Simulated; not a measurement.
## Electronic structure of AlN (slab) in real space

Input

```
crystal:
  lattice:
    - [3.126005, 0.0, 0.0]
    - [-1.563003, 2.7072, 0.0]
    - [0.0, 0.0, 18.0]
  atoms:
    - { symbol: Al, position: [0.33333333, 0.66666667, 0.5] }
    - { symbol: "N", position: [0.66666667, 0.33333333, 0.5] }
  periodic: [true, true, false]
basis:
  ecutwfc: 420
kpoints:
  mp_grid: { grid: [9, 9, 1] }
hamiltonian:
  xc: pbesol
scf:
  occupations: { method: gaussian, width: 0.02 }
output:
  forces: true
  stress: true
  eigenvalues: true
  write_density: true
  write_potential: true
  elf: true
  volumetric_format: npy
relax:
  adjacent_minimum: "off"
  f_tol: 0.005
  max_steps: 80
  cell: { stress_2d_tol: 0.02 }
```

Command:

```sh
dft run input.yaml --threads 4 --pin off --max-ram 9216MiB --backend cpu --events-out ev --progress --plain --runs-dir out
```

The fields are those of the relaxed geometry.

Computed with DFT PBEsol, scalar-relativistic, plane waves, PAW.

Core electrons are frozen (PAW), and the valence fields are smoothed inside the atomic spheres.

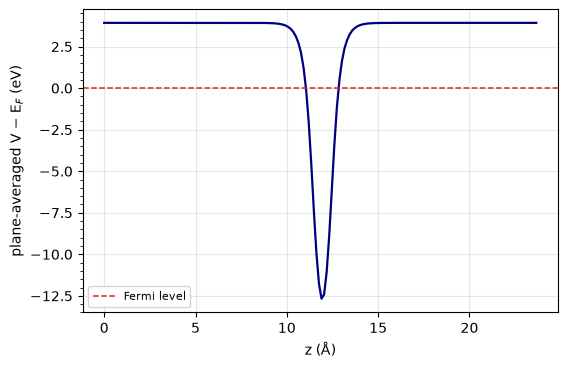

Figure 1. Plane average of the electrostatic potential (local pseudopotential plus Hartree) felt by an electron across the slab.

> How far above the Fermi level of the calculation is the vacuum level?

3.9 eV. The slab has a gap, so the Fermi level lies inside it and this isn't a work function in the metallic sense.

> What are the slab's thickness and the vacuum gap?

The outermost nuclei are 0.0 Å apart, in 1 atomic plane; the empty part of the cell is 23.8 Å wide.

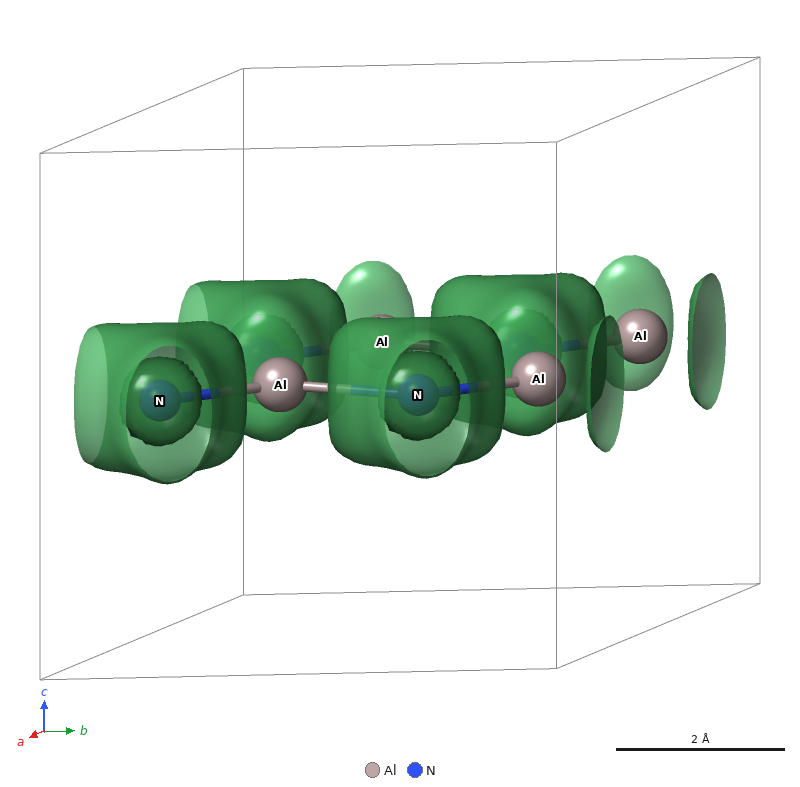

Figure 2. Isosurface of the ELF at 0.75 (green), seen slightly off an axis. Only the valence region is drawn (cores and ρ < 0.01 e/Å³ removed). Sticks mark near contacts.

> What do the ELF domains correspond to?

The surface consists of one region on N in which the atom's valence shell and bonds are merged, counted in one cell of 2 atoms. Counts are for one cell; the picture repeats the cell along the surface. Along the contacts the grid gives the following. Al–N (1.80 Å): the ELF peaks at about 0.90 in the valence shell of N, 0.7 Å from its nucleus, and is about 0.85 at the midpoint.

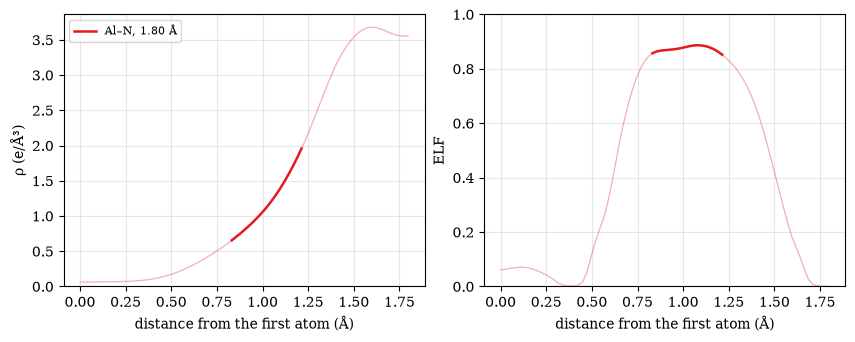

Figure 3. Valence pseudo-density and ELF along straight lines between neighbouring atoms. Thin, pale parts lie inside the atomic spheres.

> What can be read from the curves?

Al–N (1.80 Å): ρ at the midpoint is about 0.8 e/Å³; the ELF peaks at about 0.90 in the valence shell of N, 0.7 Å from its nucleus, and is about 0.85 at the midpoint.

The PBEsol cell relaxation behind this (2 atoms in its input) took 2.7 s (wall time) on 4 threads of Intel Xeon 6975P-C (Granite Rapids). The host was shared with other jobs. The program was a development build.
